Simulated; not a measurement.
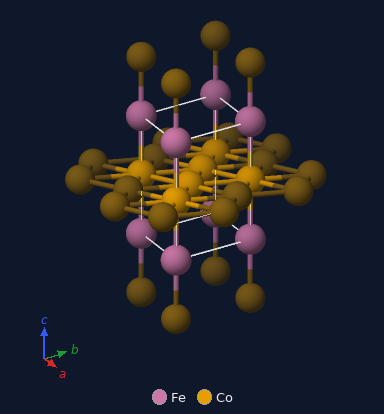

Ball-and-stick model, viewed slightly off an axis. The frame is the conventional unit cell; atoms at its boundary are shown with their periodic copies. Atoms just outside the outline that bond to atoms inside are added, in fainter colours. Cell: a = 4.05 Å, b = 4.05 Å, c = 4.43 Å, α = 90.00°, β = 90.00°, γ = 120.00°.

It goes back to a random cell made by a generator, so it need not be a real form of the compound. Earlier steps of the study may have refined or changed the cell and positions. It was run through an electronic-structure code as a DFT input.

Question: State composition, symmetry and coordination.

Answer: Composition: FeCo₃. It takes space group P6/mmm (No. 191) on a primitive hexagonal lattice. Counting shared atoms by their share gives 1 Fe, 3 Co, or 4 atoms. The Fe atoms are each bonded to two Co in a linear arrangement at about 2.2 Å. Co takes two kinds of site: 2d with six Co at about 2.3 Å; 1b with six Co and two Fe (about 2.3 Å to Co, 2.2 Å to Fe). The bonds build a three-dimensional framework.

Computed with DFT PBE, scalar-relativistic, plane waves, PAW. Settings: a plane-wave cutoff of 420 eV, the zone sampled with 12×12×10 points, Gaussian smearing of 0.1 eV, collinear spins.

Question: Which atoms carry magnetic moments in this run, and how do they order?

Answer: The state reached is ferromagnetic. Sizes: Fe 3.1 μB and Co 1.6 to 1.8 μB; net moment 8.3 μB in the run's cell of 4 atoms.

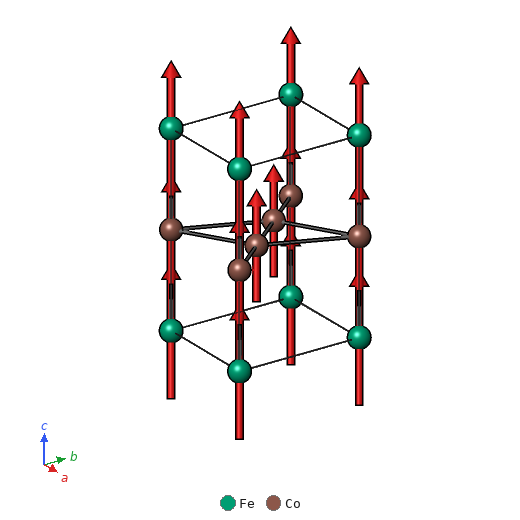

Site moments above 0.25 μB as arrows, small induced ones on non-metal atoms left out (red along the largest or up, blue against, purple across). The run's cell of 4 atoms is drawn.

Question: Is it conducting or gapped at this level?

Answer: A metal: bands cross the Fermi level.

Question: What are the atomic charges by Bader's partition?

Answer: Fe +0.52 e; Co -0.48 to -0.02 e.

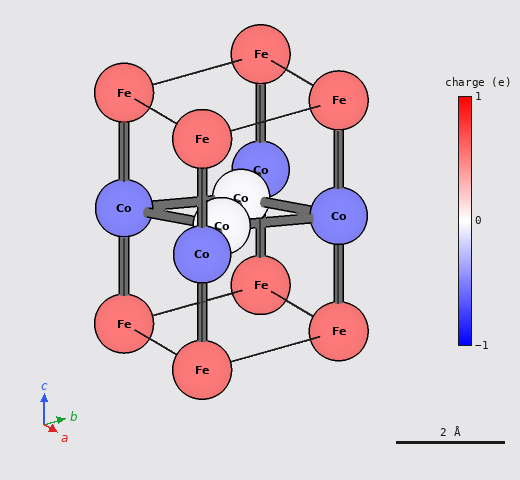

The atoms coloured by those charges. The run's cell of 4 atoms is drawn.

Question: Is this an equilibrium geometry for the method given?

Answer: Yes. All forces vanish to within 0.01 eV/Å. The pressure is 0.0 GPa, close to zero.

Time and hardware: the run behind this (4 atoms in its input, 2 SCF iterations) took 2.1 min of wall time on one thread of Arm Neoverse V2, with a peak memory of 0.71 GiB. Launch command: `dft run input.yaml --threads 1 --pin off --max-ram 2560MiB --backend cpu --events-out ev --progress --plain --runs-dir out`. The host was shared, so the time is rough. The program was a development build.
